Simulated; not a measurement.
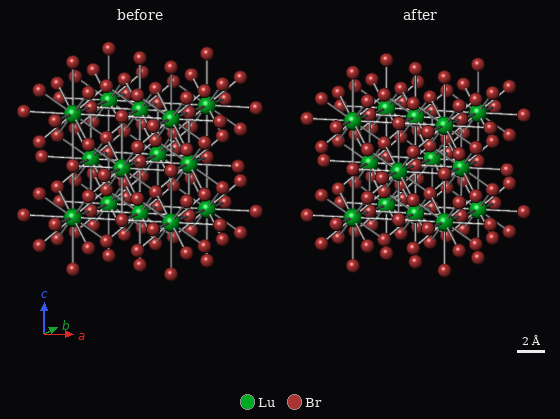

The structure of solid LuBr₃ (a generated structure, set up in Fm-3m) (coarse preliminary run) before (left) and after (right) a relaxation, at one scale.

A ball-and-stick model of the conventional cell (4 times the calculation's cell), seen slightly off an axis. Lengths and directions refer to the drawn axes.

These are results of an electronic-structure code, DFT PBE, scalar-relativistic, plane waves, PAW, not measurements. Set-up: plane-wave cutoff 420 eV; k-point mesh 4 × 4 × 4; occupations gaussian; smearing width 0.1 eV; no spin polarisation; cell and atoms relaxed; force threshold 0.04 eV/Å; at most 70 steps.

> What changed between the two?

The atoms keep their places relative to the cell (all moves are under 0.005 Å). The volume changes by −18.7 %, with a = b = c 7.859 → 7.335 Å (−6.7 %). Among the contacts that change: Br–Lu 3.929 → 3.668 Å, Br–Lu 3.403 → 3.176 Å. The space group stays Fm-3m (No. 225). Over 3 accepted moves (4 points after the start) the energy falls by 0.609 eV per cell of the calculation. All forces vanish by symmetry, so only the cell relaxes. Pressure: −6.99 GPa at the start and −0.17 GPa at the end. At 1 point the geometry stayed and the basis and grid were re-selected for the new cell (energy shift of 2.7 meV per cell of the calculation at most each time).

Run time: the PBE cell relaxation behind this (4 atoms in its input) took 5.5 s of wall time on one thread of Intel Xeon 6975P-C (Granite Rapids), with a peak memory of 0.42 GiB. The command was `dft run input.yaml --threads 1 --pin off --max-ram 2048MiB --backend cpu --events-out ev --progress --plain --runs-dir out`. The host was shared with other jobs. The program was a development build.
